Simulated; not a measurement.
System: MnO2.

```cif
data_structure
_symmetry_space_group_name_H-M 'P 1'
_symmetry_Int_Tables_number 1
_cell_length_a 2.8768
_cell_length_b 2.8768
_cell_length_c 5.4465
_cell_angle_alpha 90.000
_cell_angle_beta 90.000
_cell_angle_gamma 120.000
_cell_volume 39.04
loop_
_atom_site_label
_atom_site_type_symbol
_atom_site_fract_x
_atom_site_fract_y
_atom_site_fract_z
_atom_site_occupancy
Mn1 Mn 0.00000 0.00000 0.00000 1
O1 O 0.33333 0.66667 0.17537 1
O2 O 0.66667 0.33333 0.82463 1
```

Space group P-3m1; started from the CdI2 prototype, which need not be the ambient phase; not relaxed (largest force 0.6 eV/Å); computed pressure about −6 GPa in this cell; spin-polarised.

All numbers below come from DFT HSE06, scalar-relativistic, plane waves, PAW.

What can the converged valence pseudo-density, electron localisation function and spin density tell about the bonding?

Answer. Mn–O (1.92 Å): the density is about 0.79 e/Å³ at the midpoint; the ELF peaks at about 0.85 in the valence shell of O, 0.6 Å from its nucleus, and is about 0.30 at the midpoint: no localised pair shows between them.
The largest spin moments sit on Mn: +2.7 μB in one cell of 3 atoms, with smaller moments on other sites: O (up to −0.05 μB): parallel main moments, as the calculation's own cell holds one site of this kind. The cell of the calculation (3 atoms) carries 3.0 μB of net spin moment.

Metal or insulator at this level of theory?

Answer. It is gapped, with a Kohn–Sham gap of 3.6 eV at the computed k-points (the band edges may lie off the mesh, which would make the gap smaller).

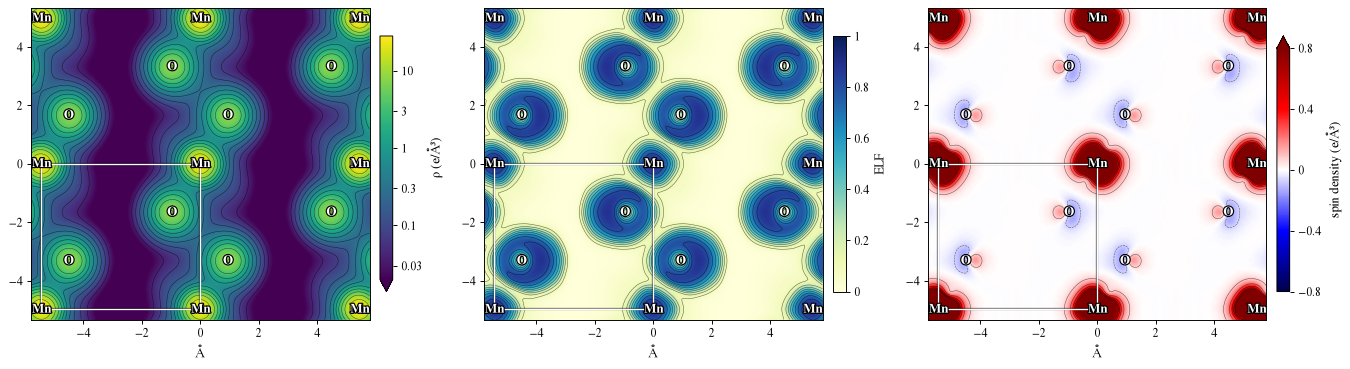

Computed valence pseudo-density, electron localisation function and spin density on the (110) plane of the conventional cell, in this order. 

In a PAW calculation such maps are meaningful between the atoms, not at the nuclei.

Cost: the HSE06 single point behind this (3 atoms in its input) took 66 s of wall time on 2 threads of Arm Neoverse V2, with a peak memory of 1.6 GiB. The command was `dft run input.yaml --threads 2 --pin off --max-ram 2662MiB --backend cpu --events-out ev --progress --plain --runs-dir out`. The host was shared, and the program was a development build.
